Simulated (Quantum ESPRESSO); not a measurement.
## A series of single points on GaAs

System: GaAs (Amm2, 2 atoms in the cell).
Method: Kohn-Sham DFT of a periodic cell, PBE, SSSP 1.3 efficiency PBE, no spin polarisation (Quantum ESPRESSO 7.5).

The 7 runs differ only in the geometry, by an even scaling of the cell at fixed fractional positions. The structure was built on a prototype by a generator; it need not be a known phase.

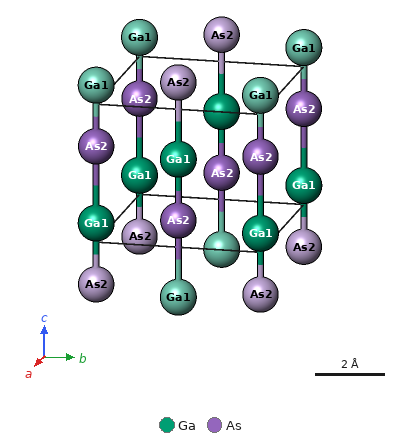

Figure 1. The structure of run 4 (ball-and-stick view of the cell 2 times as large as that of the calculation, set on its symmetry axes, seen slightly off an axis; neighbours outside the cell are drawn fainter; atoms are numbered from 1 in the order of the input).

**Input of run 4**
```
&CONTROL
  calculation = 'scf'
  prefix = 'pwscf'
  outdir = './tmp'
  pseudo_dir = './pseudo'
  tprnfor = .true.
  tstress = .true.
  disk_io = 'nowf'
/
&SYSTEM
  ibrav = 0
  nat = 2
  ntyp = 2
  ecutwfc = 70
  ecutrho = 560
  nbnd = 15
  occupations = 'smearing'
  smearing = 'fd'
  degauss = 0.00367493
/
&ELECTRONS
  conv_thr = 4d-10
  electron_maxstep = 120
  mixing_beta = 0.5
/
ATOMIC_SPECIES
Ga    69.7230 Ga.pbe-dn-kjpaw_psl.1.0.0.UPF
As    74.9216 As.pbe-n-rrkjus_psl.0.2.UPF
CELL_PARAMETERS angstrom
   5.4563277200    0.0000000000    0.0000000000
   0.0000000000    2.4542578700    2.0771624700
   0.0000000000   -2.4542578700    2.0771624700
ATOMIC_POSITIONS crystal
Ga     0.0000000000    0.1380064600    0.1380064600
As     0.0000000000    0.6942999900    0.6942999900
K_POINTS automatic
5 8 8 0 0 0
```

Command:
```bash
OMP_NUM_THREADS=1 pw.x -in pw.in > pw.out
```

Run 6 differs from it as follows:
```diff
-   5.4563277200    0.0000000000    0.0000000000
-   0.0000000000    2.4542578700    2.0771624700
-   0.0000000000   -2.4542578700    2.0771624700
+   5.5281297398    0.0000000000    0.0000000000
+   0.0000000000    2.4865544404    2.1044966897
+   0.0000000000   -2.4865544404    2.1044966897
```

**Results, with one run withheld**

| run | volume per atom (Å³) | free energy per atom, from the lowest run given (meV) | pressure (GPa) |
| --- | --- | --- | --- |
| 1 | 26.147 | 827.48 | 50.46 |
| 2 | 26.703 | 658.79 | 46.35 |
| 3 | 27.259 | 503.84 | 42.57 |
| 4 | 27.816 | 361.46 | 39.11 |
| 5 | 28.372 | 230.64 | 35.93 |
| 6 | 28.928 | ? | ? |
| 7 | 29.485 | 0.00 | 30.32 |

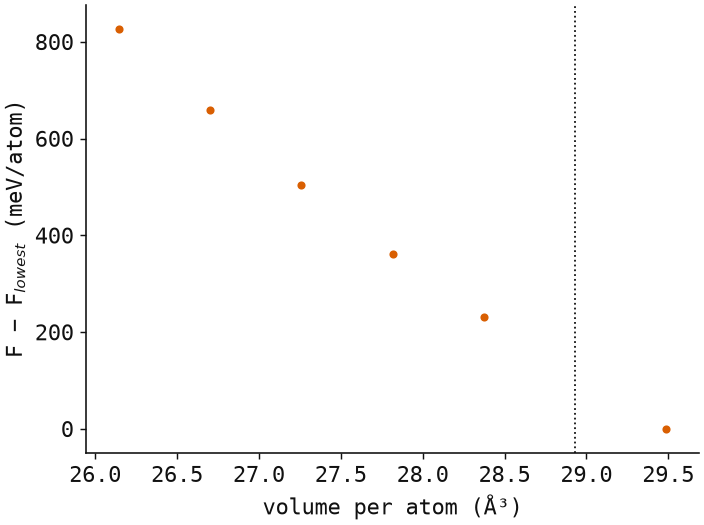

Figure 2. Free energy per atom of the runs given; the dotted line marks run 6.

Fit the runs given and predict run 6.

A cubic polynomial in V^(−2/3) (the Birch–Murnaghan form), fitted to the 6 runs given, misses them by at most 0.08 meV per atom. With x = V^(−2/3) − 0.10951 Å⁻², it reads F = 416.66 + 95842 x + 1.6682e+06 x² + 3.8714e+06 x³ (meV per atom). At run 6 it gives 110.58 meV per atom, and the run itself gives 110.43. The slope of the fit gives a pressure −dF/dV of 33.17 GPa there, and the run prints 33.01 GPa. The two needn't agree exactly: the fit is approximate, and the printed stress is taken on a finite basis. The fit has no minimum inside this range.

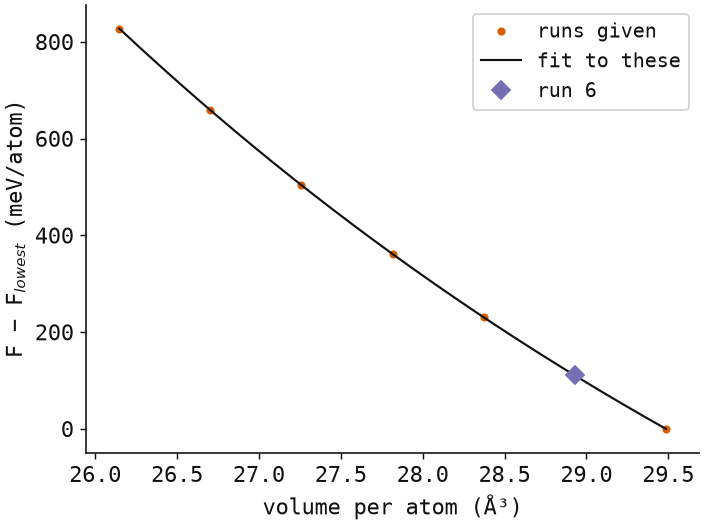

Figure 3. The fit and the withheld run.

**Some lines of the output (run 6)**
```
[...]
     total energy              =    -295.84559757 Ry
     total energy              =    -295.84987580 Ry
     total energy              =    -295.85013289 Ry
     total energy              =    -295.85027245 Ry
     total energy              =    -295.85036696 Ry
     total energy              =    -295.85037168 Ry
     total energy              =    -295.85037265 Ry
     total energy              =    -295.85037266 Ry
     total energy              =    -295.85037267 Ry
     the Fermi energy is     4.1129 ev
!    total energy              =    -295.85037267 Ry
     The total energy is F=E-TS. E is the sum of the following terms:
     Computing stress (Cartesian axis) and pressure
          total   stress  (Ry/bohr**3)                   (kbar)     P=      330.10
```

Time and hardware: 7 timed runs behind this (PBE single point; inputs of 2 atoms) needed 95 s to 2.7 min of wall time each (median 2.1 min), on one thread of Intel Xeon Platinum 8259CL (Skylake/Cascade Lake). The hosts were shared with other jobs, which can slow a run.
